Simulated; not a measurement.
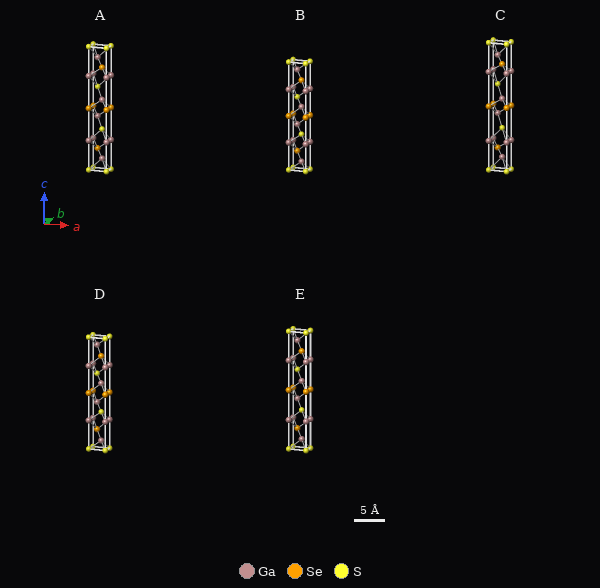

5 geometries from one relaxation of a crystal of Ga2SeS (built on the Ca2NCl-166 type type), in shuffled order. A ball-and-stick model of the conventional cell (3 times the calculation's cell), seen slightly off an axis. Lengths and directions refer to the drawn axes.

Theory: DFT, PBEsol, plane waves, PAW. Set-up: plane-wave cutoff 420 eV; k-point mesh 6 × 6 × 6; occupations fermi dirac; smearing width 0.03 eV; no spin polarisation; cell and atoms relaxed; force threshold 0.01 eV/Å; at most 120 steps.

Order the frames from highest to lowest energy.

C, A, E, D, B. They are steps 0, 1, 2, 3, 12, at +544 meV per atom, +300 meV per atom, +81.9 meV per atom, +8.4 meV per atom relative to the last. The largest moves relative to the cell, 0.45 Å, are those of Ga atoms. S and Se stay in place. The drawn cell changes as follows: a = b 3.977 → 3.774 Å (−5.1 %), c 21.445 → 18.177 Å (−15.2 %); the volume changes by −23.7 %. Near-neighbour distances that change, for instance: Ga–S 3.208 → 2.616 Å, Ga–Se 2.655 → 2.693 Å. Among the angles between lasting bonds that change: Ga–Se–Ga 97.0° → 89.0°, Se–Ga–Se 97.0° → 89.0°, Ga–Se–Ga 83.0° → 91.0°. The space group stays R-3m (No. 166). After 9 accepted moves (12 points after the start) the energy has fallen by 544 meV per atom. The largest force component goes from 2.1 to 0.0033 eV/Å. The pressure goes from −4.98 to 0.00 GPa. The line search rejected the trial steps at points 8, 9 of the run, counted from 0. At 1 point the geometry stayed and the basis and grid were re-selected for the new cell (energy shift of 0.7 meV per atom at most each time).

A run of the PBEsol relaxation behind this (4 atoms in its input) took 39 s (wall time) on 2 threads of Arm Neoverse V1, with a peak memory of 0.43 GiB. The command was `dft run input.yaml --threads 2 --pin off --max-ram 2211MiB --backend cpu --events-out ev --progress --plain --runs-dir out`. The host was shared with other jobs. The program was a development build.
